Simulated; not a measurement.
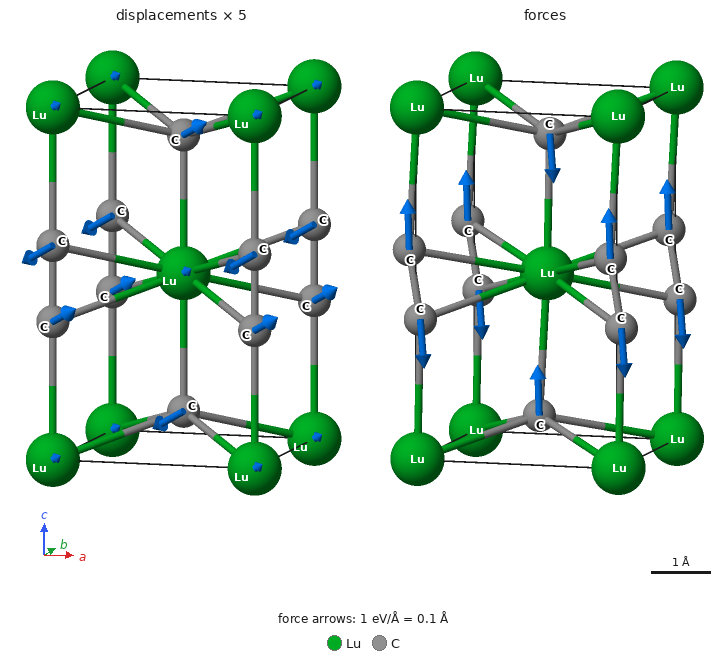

Left: crystalline LuC₂ (built on the CaC2 type), with blue arrows for the displacements applied to it (without the part that the change of the cell carries along). Right: the displaced structure with the computed forces. Besides, the cell is strained by +1.7 % roughly along [2 −3 1], −0.2 % along [1 0 −1], −0.7 % roughly along [3 2 1] (volume +0.7 %). A ball-and-stick model of the conventional cell (2 times the calculation's cell), seen slightly off an axis. Lengths and directions refer to the drawn axes.

These are results of DFT PBE, scalar-relativistic, plane waves, PAW, not measurements. (plane-wave cutoff 420 eV; k-point mesh 14 × 14 × 14; occupations gaussian; smearing width 0.05 eV; no spin polarisation)

> Where do the forces point?

Atoms are displaced by up to 0.16 Å (root mean square over those that move 0.12 Å) relative to the cell: Lu 0.03 Å roughly along [3 0 1]. No relaxation follows. Among the bonded contacts that change: C–Lu 2.608 → 2.470 to 2.771 Å, C–C 1.306 → 1.198 Å, C–Lu 2.369 → 2.407 to 2.463 Å. The space group (tolerance 0.01 Å) goes from I4/mmm (No. 139) to P1 (No. 1). Energy change: +200 meV per atom. The pressure goes from 0.0 to 12.7 GPa. The principal stresses (compression positive) are 39.8 GPa along [1 −1 −3], 0.3 GPa along [1 1 0], −2.0 GPa along [3 −3 1]. The largest force is 8.7 eV/Å, on a C atom. The forces point partly back along the displacements (cosine −0.39). It is metallic before and after.

Wall time of the runs with 3 atoms in the input: PBE single point, 66 s; PBE cell relaxation, 68 s. They ran on 2 threads of Arm Neoverse V2. Launch command: `dft run input.yaml --threads 2 --pin off --max-ram 2662MiB --backend cpu --events-out ev --progress --plain --runs-dir out`. Each time covers all that its run computed. The hosts were shared, so the times are rough. The program was a development build.
